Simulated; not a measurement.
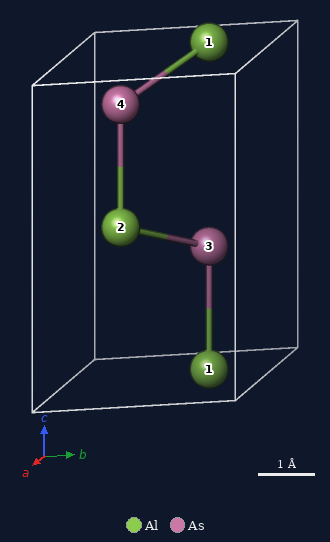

The starting structure (ball-and-stick view of the cell of the calculation, seen slightly off an axis; atoms are numbered from 1 in the order of the input). Near neighbours in the crystal (not all of them lie inside the picture): Al has 4 As at 2.28 to 2.29 Å; As has 4 Al at 2.28 to 2.29 Å.

**Geometry relaxation, with input and output: AlAs (part 1 of 2)**

AlAs (4 atoms in the cell), computed with DFT, PBE, PAW with the program's default frozen-core files, scalar-relativistic, no spin polarisation.

The structure was built on a prototype by a generator; it need not be a known phase. It belongs to a series of runs on one base structure; here: wurtzite relaxed under pressure, PAW files. Figures and captions count atoms from 1; the log counts them from 0 in places.

What the program printed:
```
Engine: dft, x86_64-unknown-linux-gnu
Pseudopotentials: kind: paw
Pseudopotential: Al, paw, valence charge 3, recommended cutoff 420 eV (normal), Al.paw
Pseudopotential: As, paw, valence charge 15, recommended cutoff 420 eV (normal), As.paw
Functional definition: PBE
  parameter kappa = 0.804
  parameter beta = 0.06672455060314922
  exchange = pbe_x(kappa = kappa, mu = beta*pi^2/3)
  correlation = pbe_c(beta = beta)
Crystal: 4 atoms, lattice volume = 73.414 Å³
Basis set: ecut = 420 eV, 1437 PW (Γ), exchange–correlation on 50×50×90 points (8 copies of the dense FFT grid, shifted against one another)
Bands: 22, of which v1, the nominal top of the filled ones, is band 18 counted from 1 (17 counted from 0)
Symmetry: 12 space group operations
Space group: P63mc (ITA 186), of the structure as read, at distance tolerance 4.2e-5 Å
k-points: 36 of 405 (time reversal used)
Non-local potential: Al, projectors of the file, l = 0: 2, l = 1: 2, l = 2: 1
Non-local potential: As, projectors of the file, l = 0: 2, l = 1: 2, l = 2: 3, l = 3: 1
PAW form: soft (Blöchl's): semilocal exchange-correlation on the pseudo side does not see the compensation charge
PAW one-centre angular grid: Al, 110 points (default); XC on 64 Gauss nodes
PAW one-centre angular grid: As, 590 points (default); XC on 64 Gauss nodes
Initial density: superposition of atomic densities (neutral atoms: chi_scale 0, normalization atom), corrected by the library's trained network
Initial wavefunctions: pseudopotential atomic-orbital guess
Functional: x = pbe(κ = 0.804, μ = 0.2195149727645171), c = pbe(β = 0.06672455060314922)
SCF iter   1: F=—  HF=-10787.760783 eV  |F-HF|=—  |Δ(HF+E_count)|=         —  Δρ=8.69e-4  dr2=6.43e-4  ethr=1.77e-3  ⟨swp⟩=6.1  Hψ=3940  notcnv=0
preconditioner: auto → Resta (q_TF=auto, 2.423 Å⁻¹)  ε∞=4.5  [insulator: Δε(μ)=1.576 eV  Ē_g=9.325 eV  σ=0.050 eV  W_gap=1.00  n_scr=22 (ndim 8)  ℏωp=17.3 eV  f_vac=0.003  D(μ)=0.00/eV (n_scr^D=0)  ε∞_Penn≈4.5]
SCF iter   2: F=—  HF=-10787.760334 eV  |F-HF|=—  |Δ(HF+E_count)|=   4.49e-4  Δρ=5.50e-4  dr2=2.30e-4  ethr=1.79e-6  ⟨swp⟩=2.5  Hψ=1494  notcnv=0
SCF iter   3: F=—  HF=-10787.760424 eV  |F-HF|=—  |Δ(HF+E_count)|=   9.06e-5  Δρ=1.14e-4  dr2=8.27e-6  ethr=6.40e-7  ⟨swp⟩=2.0  Hψ=1440  notcnv=0
SCF iter   4: F=—  HF=-10787.760469 eV  |F-HF|=—  |Δ(HF+E_count)|=   4.52e-5  Δρ=4.99e-5  dr2=2.08e-6  ethr=2.30e-8  ⟨swp⟩=2.0  Hψ=1440  notcnv=0
SCF iter   5: F=—  HF=-10787.760471 eV  |F-HF|=—  |Δ(HF+E_count)|=   1.73e-6  Δρ=2.20e-5  dr2=3.64e-7  ethr=5.77e-9  ⟨swp⟩=2.0  Hψ=1412  notcnv=0
SCF iter   6: F=-10787.760472 eV  HF=-10787.760472 eV  |F-HF|=6.55e-11  |Δ(HF+E_count)|=   3.98e-7  Δρ=3.63e-6  dr2=8.51e-9  ethr=2.78e-10  ⟨swp⟩=9.0  Hψ=5368  notcnv=0
SCF 1 converged in 6 iterations: F = -10787.760472 eV  dr2 = 8.51e-9
  greatest PAW one-centre occupation: 0.999 electrons in one spin orbital (limit 2), on the As atom at site 2 (counted from 0), in its partial waves of l = 2
relax step   1: F+E_penalty+E_count = -10787.76047160 eV  Δ(F+E_penalty+E_count) = +0.000e0 eV  max|allowed force component| = 1.619e-2 eV/Å  Δτ_max = 0.0000 Å  P = +27.860 GPa  Ω = 73.414 Å³  (6 SCF iters, dr2 threshold 1.00e-7 eV, accepted)
Crystal: 4 atoms, lattice volume = 78.729 Å³
Basis set: ecut = 420 eV, 1521 PW (Γ), exchange–correlation on 50×50×90 points (8 copies of the dense FFT grid, shifted against one another)
Initial density: handed on by an earlier stage of this run
Initial wavefunctions: those handed on with the density
iter 1 solved again at ethr=4.24e-5 eV; its pass at ethr=3.10e-3 eV (dr2=1.53e-2 eV) is discarded
SCF iter   1: F=—  HF=-10788.504906 eV  |F-HF|=—  |Δ(HF+E_count)|=         —  Δρ=3.73e-3  dr2=1.52e-2  ethr=4.24e-5  ⟨swp⟩=1.1  Hψ=4591  notcnv=0
preconditioner: auto → Resta (q_TF=auto, 2.395 Å⁻¹)  ε∞=4.5  [insulator: Δε(μ)=1.658 eV  Ē_g=9.012 eV  σ=0.050 eV  W_gap=1.00  n_scr=22 (ndim 8)  ℏωp=16.7 eV  f_vac=0.016  D(μ)=0.00/eV (n_scr^D=0)  ε∞_Penn≈4.5]
SCF iter   2: F=—  HF=-10788.501546 eV  |F-HF|=—  |Δ(HF+E_count)|=   3.36e-3  Δρ=2.28e-3  dr2=5.73e-3  ethr=4.22e-5  ⟨swp⟩=1.0  Hψ=792  notcnv=0
SCF iter   3: F=—  HF=-10788.501117 eV  |F-HF|=—  |Δ(HF+E_count)|=   4.29e-4  Δρ=4.57e-4  dr2=2.42e-4  ethr=1.59e-5  ⟨swp⟩=2.1  Hψ=1104  notcnv=0
SCF iter   4: F=—  HF=-10788.501167 eV  |F-HF|=—  |Δ(HF+E_count)|=   5.02e-5  Δρ=2.61e-4  dr2=6.28e-5  ethr=6.72e-7  ⟨swp⟩=2.0  Hψ=1440  notcnv=0
SCF iter   5: F=—  HF=-10788.501249 eV  |F-HF|=—  |Δ(HF+E_count)|=   8.18e-5  Δρ=5.29e-5  dr2=3.41e-6  ethr=1.75e-7  ⟨swp⟩=3.0  Hψ=1440  notcnv=0
SCF iter   6: F=-10788.501255 eV  HF=-10788.501255 eV  |F-HF|=2.53e-7  |Δ(HF+E_count)|=   5.96e-6  Δρ=1.20e-5  dr2=1.21e-7  ethr=1.11e-9  ⟨swp⟩=8.1  Hψ=6053  notcnv=0
SCF 2 converged in 6 iterations: F = -10788.501255 eV  dr2 = 1.21e-7
relax step   2: F+E_penalty+E_count = -10788.50125511 eV  Δ(F+E_penalty+E_count) = -7.408e-1 eV  max|allowed force component| = 2.180e-2 eV/Å  Δτ_max = 0.0075 Å  P = +17.244 GPa  Ω = 78.729 Å³  energy of the carried Pulay correction = -1.389e-3 eV  (6 SCF iters, dr2 threshold 4.00e-7 eV, accepted)
Crystal: 4 atoms, lattice volume = 78.861 Å³
iter 1 solved again at ethr=2.70e-8 eV; its pass at ethr=3.10e-3 eV (dr2=9.74e-6 eV) is discarded
SCF iter   1: F=—  HF=-10788.515412 eV  |F-HF|=—  |Δ(HF+E_count)|=         —  Δρ=9.17e-5  dr2=9.40e-6  ethr=2.70e-8  ⟨swp⟩=2.0  Hψ=4336  notcnv=0
preconditioner: auto → Resta (q_TF=auto, 2.394 Å⁻¹)  ε∞=4.4  [insulator: Δε(μ)=1.682 eV  Ē_g=9.019 eV  σ=0.050 eV  W_gap=1.00  n_scr=22 (ndim 8)  ℏωp=16.7 eV  f_vac=0.007  D(μ)=0.00/eV (n_scr^D=0)  ε∞_Penn≈4.4]
SCF iter   2: F=—  HF=-10788.515432 eV  |F-HF|=—  |Δ(HF+E_count)|=   1.99e-5  Δρ=5.55e-5  dr2=3.49e-6  ethr=2.61e-8  ⟨swp⟩=2.0  Hψ=1078  notcnv=0
SCF iter   3: F=—  HF=-10788.515432 eV  |F-HF|=—  |Δ(HF+E_count)|=   5.42e-8  Δρ=1.24e-5  dr2=2.25e-7  ethr=6.44e-10  ⟨swp⟩=6.7  Hψ=5667  notcnv=0
SCF iter   4: F=-10788.515432 eV  HF=-10788.515432 eV  |F-HF|=5.90e-8  |Δ(HF+E_count)|=  1.98e-10  Δρ=6.62e-6  dr2=4.50e-8  ethr=6.25e-10  ⟨swp⟩=9.0  Hψ=5689  notcnv=0
SCF 3 converged in 4 iterations: F = -10788.515432 eV  dr2 = 4.50e-8
relax step   3: F+E_penalty+E_count = -10788.51543190 eV  Δ(F+E_penalty+E_count) = -1.418e-2 eV  max|allowed force component| = 7.187e-3 eV/Å  Δτ_max = 0.0004 Å  P = +17.018 GPa  Ω = 78.861 Å³  energy of the carried Pulay correction = -1.423e-3 eV  (4 SCF iters, dr2 threshold 2.32e-7 eV, accepted)
Crystal: 4 atoms, lattice volume = 78.874 Å³
iter 1 solved again at ethr=9.08e-10 eV; its pass at ethr=3.10e-3 eV (dr2=3.27e-7 eV) is discarded
SCF iter   1: F=—  HF=-10788.516755 eV  |F-HF|=—  |Δ(HF+E_count)|=         —  Δρ=2.04e-5  dr2=3.23e-7  ethr=9.08e-10  ⟨swp⟩=2.3  Hψ=4340  notcnv=0
preconditioner: auto → Resta (q_TF=auto, 2.394 Å⁻¹)  ε∞=4.4  [insulator: Δε(μ)=1.683 eV  Ē_g=9.018 eV  σ=0.050 eV  W_gap=1.00  n_scr=22 (ndim 8)  ℏωp=16.7 eV  f_vac=0.007  D(μ)=0.00/eV (n_scr^D=0)  ε∞_Penn≈4.4]
SCF iter   2: F=—  HF=-10788.516777 eV  |F-HF|=—  |Δ(HF+E_count)|=   2.19e-5  Δρ=1.34e-5  dr2=1.54e-7  ethr=8.97e-10  ⟨swp⟩=2.0  Hψ=1080  notcnv=0
SCF iter   3: F=—  HF=-10788.516777 eV  |F-HF|=—  |Δ(HF+E_count)|=   5.19e-8  Δρ=2.92e-6  dr2=8.60e-9  ethr=4.29e-10  ⟨swp⟩=2.1  Hψ=1118  notcnv=0
SCF iter   4: F=-10788.516777 eV  HF=-10788.516777 eV  |F-HF|=1.29e-9  |Δ(HF+E_count)|=  1.55e-10  Δρ=1.73e-6  dr2=1.87e-9  ethr=8.97e-12  ⟨swp⟩=7.0  Hψ=4426  notcnv=0
SCF 4 converged in 4 iterations: F = -10788.516777 eV  dr2 = 1.87e-9
  greatest PAW one-centre occupation: 0.999 electrons in one spin orbital (limit 2), on the As atom at site 3 (counted from 0), in its partial waves of l = 2
relax step   4: F+E_penalty+E_count = -10788.51677674 eV  Δ(F+E_penalty+E_count) = -1.345e-3 eV  max|allowed force component| = 1.672e-3 eV/Å  Δτ_max = 0.0002 Å  P = +16.996 GPa  Ω = 78.874 Å³  energy of the carried Pulay correction = -1.426e-3 eV  (4 SCF iters, dr2 threshold 3.23e-9 eV, accepted)
Basis set: ecut = 420 eV, 1521 PW (Γ), exchange–correlation on 54×54×90 points (8 copies of the dense FFT grid, shifted against one another)
Initial wavefunctions: pseudopotential atomic-orbital guess (no wavefunctions were taken with the density)
iter 1 solved again at ethr=2.47e-8 eV; its pass at ethr=3.10e-3 eV (dr2=8.90e-6 eV) is discarded
SCF iter   1: F=—  HF=-10788.518939 eV  |F-HF|=—  |Δ(HF+E_count)|=         —  Δρ=7.93e-5  dr2=5.39e-7  ethr=2.47e-8  ⟨swp⟩=3.1  Hψ=5902  notcnv=0
SCF iter   2: F=—  HF=-10788.518896 eV  |F-HF|=—  |Δ(HF+E_count)|=   4.31e-5  Δρ=4.36e-5  dr2=2.23e-7  ethr=1.50e-9  ⟨swp⟩=2.0  Hψ=1440  notcnv=0
SCF iter   3: F=—  HF=-10788.518900 eV  |F-HF|=—  |Δ(HF+E_count)|=   4.46e-6  Δρ=1.45e-5  dr2=2.58e-8  ethr=6.20e-10  ⟨swp⟩=2.0  Hψ=1080  notcnv=0
SCF iter   4: F=—  HF=-10788.518901 eV  |F-HF|=—  |Δ(HF+E_count)|=   4.58e-7  Δρ=1.09e-6  dr2=3.91e-10  ethr=7.17e-11  ⟨swp⟩=2.4  Hψ=1409  notcnv=0
SCF iter   5: F=-10788.518901 eV  HF=-10788.518901 eV  |F-HF|=3.64e-12  |Δ(HF+E_count)|=   1.87e-9  Δρ=8.87e-8  dr2=9.63e-12  ethr=1.00e-12  ⟨swp⟩=4.1  Hψ=3826  notcnv=0
SCF 5 converged in 5 iterations: F = -10788.518901 eV  dr2 = 9.63e-12
relax step   5: F+E_penalty+E_count = -10788.51890052 eV  Δ(F+E_penalty+E_count) = -2.124e-3 eV  max|allowed force component| = 1.704e-3 eV/Å  Δτ_max = 0.0000 Å  P = +17.037 GPa  Ω = 78.874 Å³  stress off target by 3.77e-2 GPa  SCF on the basis re-selected at this cell (its energy is not comparable with the rows above)  (5 SCF iters)
basis re-selected at this cell: Δ(F+E_penalty+E_count) = -2.124e-3 eV, ΔP = +0.041 GPa vs the last step (what re-selecting the basis moved, of the pressure what is left beyond the Pulay correction that the steps carried, after the strain that the cell walked since its last selection, with what the two solves' SCF thresholds leave and, on support functions, any second-order correction that the steps lacked; it is no measure of the basis error at this ecutwfc). The dense FFT grid was sized anew with the basis: this SCF ran on 27×27×45 points, the steps before it on 25×25×45, so part of this shift can come from that change (see relax.cell in the input reference). This SCF's stress stands 3.77e-2 GPa from its target on what of the cell is left free (relax.cell.stress_tol is 3.00e-2 GPa) and its largest allowed force component is 1.70e-3 eV/Å (relax.f_tol is 5.00e-3 eV/Å): not within both, so this SCF does not close the relaxation
Crystal: 4 atoms, lattice volume = 78.896 Å³
iter 1 solved again at ethr=8.19e-10 eV; its pass at ethr=3.10e-3 eV (dr2=2.95e-7 eV) is discarded
SCF iter   1: F=—  HF=-10788.521270 eV  |F-HF|=—  |Δ(HF+E_count)|=         —  Δρ=1.71e-5  dr2=2.85e-7  ethr=8.19e-10  ⟨swp⟩=2.1  Hψ=4291  notcnv=0
preconditioner: auto → Resta (q_TF=auto, 2.394 Å⁻¹)  ε∞=4.4  [insulator: Δε(μ)=1.683 eV  Ē_g=9.017 eV  σ=0.050 eV  W_gap=1.00  n_scr=22 (ndim 8)  ℏωp=16.7 eV  f_vac=0.007  D(μ)=0.00/eV (n_scr^D=0)  ε∞_Penn≈4.4]
SCF iter   2: F=—  HF=-10788.521212 eV  |F-HF|=—  |Δ(HF+E_count)|=   5.82e-5  Δρ=1.06e-5  dr2=1.11e-7  ethr=7.93e-10  ⟨swp⟩=2.0  Hψ=1016  notcnv=0
SCF iter   3: F=—  HF=-10788.521212 eV  |F-HF|=—  |Δ(HF+E_count)|=   1.05e-8  Δρ=2.01e-6  dr2=4.75e-9  ethr=3.08e-10  ⟨swp⟩=2.8  Hψ=1412  notcnv=0
SCF iter   4: F=-10788.521212 eV  HF=-10788.521212 eV  |F-HF|=1.07e-9  |Δ(HF+E_count)|=   1.94e-9  Δρ=1.09e-6  dr2=8.98e-10  ethr=9.89e-12  ⟨swp⟩=6.5  Hψ=3952  notcnv=0
SCF 6 converged in 4 iterations: F = -10788.521212 eV  dr2 = 8.98e-10
relax step   6: F+E_penalty+E_count = -10788.52121200 eV  Δ(F+E_penalty+E_count) = -2.311e-3 eV  max|allowed force component| = 6.687e-5 eV/Å  Δτ_max = 0.0001 Å  P = +17.000 GPa  Ω = 78.896 Å³  energy of the carried Pulay correction = -5.216e-6 eV  (4 SCF iters, dr2 threshold 3.56e-9 eV, accepted)
iter 1 solved again at ethr=1.87e-8 eV; its pass at ethr=3.10e-3 eV (dr2=6.74e-6 eV) is discarded
SCF iter   1: F=—  HF=-10788.521272 eV  |F-HF|=—  |Δ(HF+E_count)|=         —  Δρ=1.55e-6  dr2=1.09e-9  ethr=1.87e-8  ⟨swp⟩=3.1  Hψ=5940  notcnv=0
SCF iter   2: F=—  HF=-10788.521215 eV  |F-HF|=—  |Δ(HF+E_count)|=   5.67e-5  Δρ=7.30e-7  dr2=4.93e-10  ethr=3.04e-12  ⟨swp⟩=3.0  Hψ=1632  notcnv=0
SCF iter   3: F=—  HF=-10788.521215 eV  |F-HF|=—  |Δ(HF+E_count)|=  4.04e-10  Δρ=3.96e-7  dr2=1.81e-10  ethr=1.37e-12  ⟨swp⟩=2.0  Hψ=899  notcnv=0
SCF iter   4: F=-10788.521215 eV  HF=-10788.521215 eV  |F-HF|=7.28e-12  |Δ(HF+E_count)|=  2.40e-10  Δρ=9.23e-8  dr2=7.97e-12  ethr=1.00e-12  ⟨swp⟩=4.1  Hψ=3557  notcnv=0
SCF 7 converged in 4 iterations: F = -10788.521215 eV  dr2 = 7.97e-12
relax step   7: F+E_penalty+E_count = -10788.52121503 eV  Δ(F+E_penalty+E_count) = -3.034e-6 eV  max|allowed force component| = 6.596e-5 eV/Å  Δτ_max = 0.0000 Å  P = +17.000 GPa  Ω = 78.896 Å³  stress off target by 9.96e-4 GPa  SCF on the basis re-selected at this cell (its energy is not comparable with the rows above)  (4 SCF iters)
```

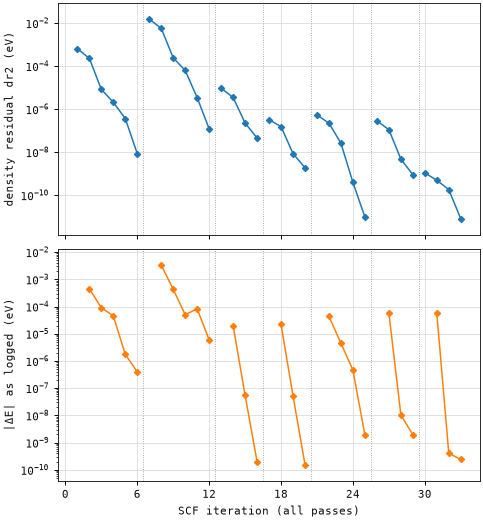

Convergence of the self-consistent field: density residual dr2 and size of the energy change against the SCF iteration. The dotted lines part the SCF passes of the relaxation: geometry steps, rejected trials and re-solves on a re-selected basis. The 7 passes take 4 to 6 iterations each, 33 in all.

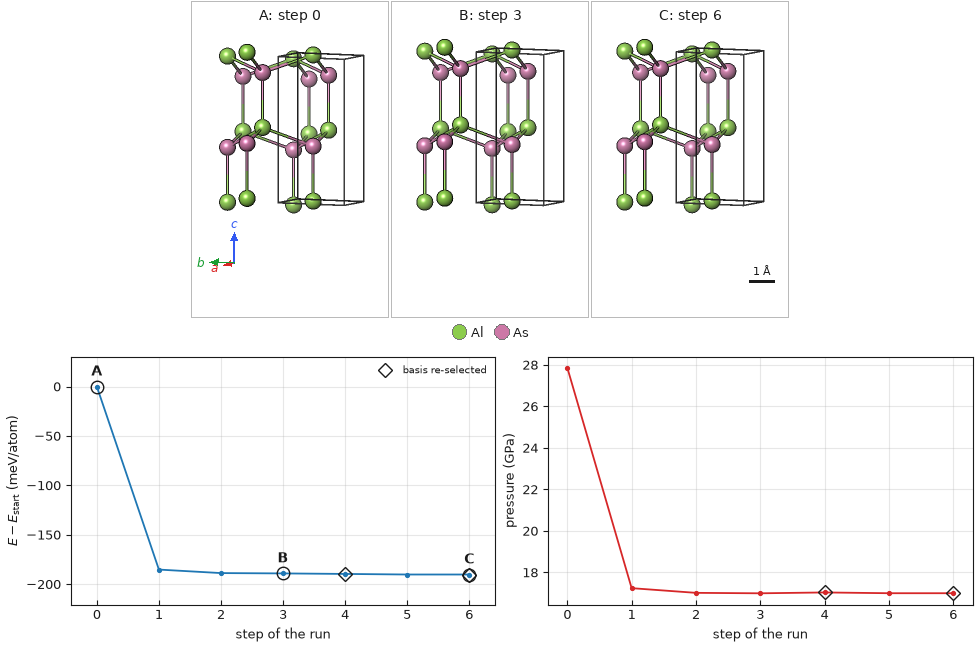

Frames of the relaxation (ball-and-stick view of the cell of the calculation, repeated 2 × 2 × 1, seen at an oblique angle) above the curves, on which the letters mark them (the first geometry is step 0 here and step 1 in the log).

Run time: the run behind this (4 atoms in its input) took 32 s of wall time on one thread of AMD EPYC 7B13 (Zen 3), with a peak memory of 0.44 GiB. The command was `dft run input.yaml --threads 1 --pin off --max-ram 3584MiB --backend cpu --events-out ev --progress --plain --runs-dir out`. The host was shared, and the program was a development build.
